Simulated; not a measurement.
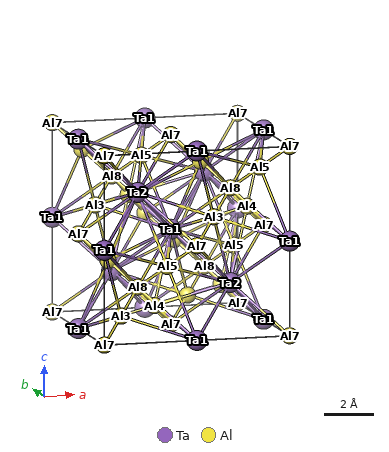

Crystalline TaAl3 (a generated structure, set up in Fd-3m) (coarse preliminary run), before the relaxation. A ball-and-stick model of the conventional cell (4 times the calculation's cell), seen slightly off an axis. Lengths and directions refer to the drawn axes.

Theory: DFT PBE, scalar-relativistic, plane waves, PAW.

Input
```yaml
crystal:
  lattice:
    - [0.0, 3.95981969, 3.95981969]
    - [3.95981969, 0.0, 3.95981969]
    - [3.95981969, 3.95981969, 0.0]
  atoms:
    - { symbol: Ta, position: [0.5, 0.5, 0.5] }
    - { symbol: Ta, position: [0.75, 0.75, 0.75] }
    - { symbol: Al, position: [0.125, 0.125, 0.125] }
    - { symbol: Al, position: [0.125, 0.125, 0.625] }
    - { symbol: Al, position: [0.125, 0.625, 0.125] }
    - { symbol: Al, position: [0.625, 0.125, 0.125] }
    - { symbol: Al, position: [0.0, 0.0, 0.0] }
    - { symbol: Al, position: [0.25, 0.25, 0.25] }
basis:
  ecutwfc: 420
kpoints:
  mp_grid: { grid: [4, 4, 4] }
hamiltonian:
  xc: pbe
scf:
  occupations: { method: gaussian, width: 0.1 }
  lower_state_search: "off"
output:
  forces: true
  stress: true
  eigenvalues: true
relax:
  adjacent_minimum: "off"
  f_tol: 0.04
  max_steps: 70
  cell: { stress_tol: 0.4 }
```

Command:
```bash
dft run input.yaml --threads 1 --pin off --max-ram 2560MiB --backend cpu --events-out ev --progress --plain --runs-dir out
```

Question: What does the optimiser find from here?

Answer: The atoms keep their places relative to the cell (all moves are under 0.005 Å). The drawn cell changes as follows: a = b = c 7.920 → 10.719 Å (+35.3 %); the volume changes by +147.9 %. Near-neighbour distances that change, for instance: Ta1–Ta2 3.429 → 4.641 Å, Ta1–Al8 3.429 → 4.641 Å, Ta1–Al3 3.283 → 4.444 Å, Al3–Al7 1.715 → 2.321 Å. The space group stays Fd-3m (No. 227). Over 9 accepted moves (11 points after the start) the energy falls by 3247 meV per atom. All forces vanish by symmetry, so only the cell relaxes. The pressure goes from 93.15 to −0.08 GPa. The SCF was repeated twice at an unchanged geometry on a basis and grid sized afresh for the cell, which shifted the energy by 129 meV per atom at most.

Step by step:

| step | E − E(0), meV/atom | pressure, GPa | volume, Å³/atom | note |
| --- | --- | --- | --- | --- |
| 0 | 0.00 | 93.15 | 15.523 |  |
| 1 | -1126.26 | 60.86 | 17.905 |  |
| 2 | -1923.32 | 38.68 | 20.520 |  |
| 3 | -2467.01 | 23.56 | 23.378 |  |
| 4 | -2822.28 | 12.98 | 26.572 |  |
| 5 | -3018.27 | 5.71 | 30.046 |  |
| 6 | -3087.23 | 0.56 | 33.809 |  |
| 7 | -3088.02 | 0.05 | 34.273 |  |
| 8 | -3216.74 | 2.59 | 34.273 | same geometry, new basis |
| 9 | -3242.87 | 0.76 | 36.904 |  |
| 10 | -3245.53 | -0.09 | 38.488 |  |
| 11 | -3246.71 | -0.08 | 38.488 | same geometry, new basis |

The structure at the end:

```
CELL_PARAMETERS angstrom
0.00000 5.35953 5.35953
5.35953 0.00000 5.35953
5.35953 5.35953 0.00000
ATOMIC_POSITIONS crystal
Ta 0.50000 0.50000 0.50000
Ta 0.75000 0.75000 0.75000
Al 0.12500 0.12500 0.12500
Al 0.12500 0.12500 0.62500
Al 0.12500 0.62500 0.12500
Al 0.62500 0.12500 0.12500
Al 0.00000 0.00000 0.00000
Al 0.25000 0.25000 0.25000
```

After the run, drawn alike:

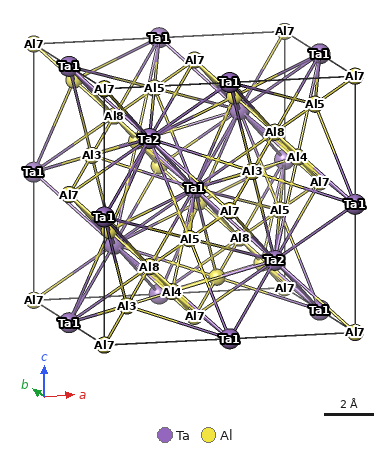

Cost: the PBE cell relaxation behind this (8 atoms in its input) took 19 s (wall time) on one thread of Intel Xeon 6975P-C (Granite Rapids), with a peak memory of 0.66 GiB. The host was shared, and the program was a development build.
